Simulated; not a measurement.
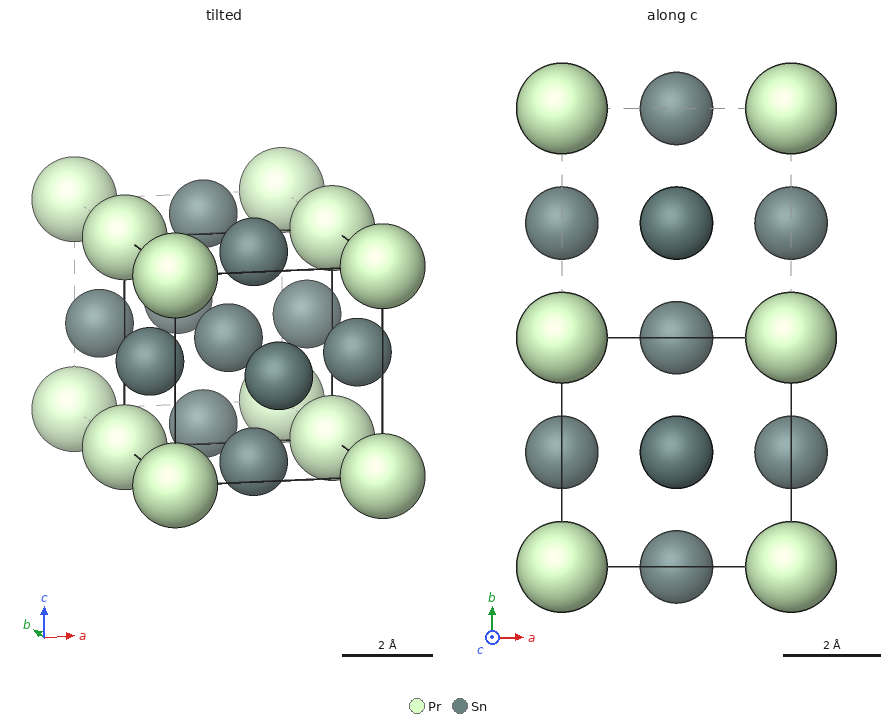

Spheres-only drawing of the structure, looking slightly off an axis and along the c axis. A 1×2×1 array of cells is drawn; the conventional unit cell has the solid edges.

- Its composition is PrSn₃.
- The atoms follow space group Pm-3m (No. 221); the Bravais lattice is primitive cubic.
- It belongs to the family called Cu₃Au (L1₂) type.
- In the cell are 1 Pr, 3 Sn, which makes 1 formula unit.

The structure was taken from a structure type known for this compound. The cell was then strained or its atoms displaced on purpose. It was run through an electronic-structure code as a DFT input.

Run time: the PBE+U single point behind this (4 atoms in its input) took 20 s of wall time on 2 threads of Arm Neoverse V2, with a peak memory of 0.59 GiB. The host was shared, and the program was a development build.
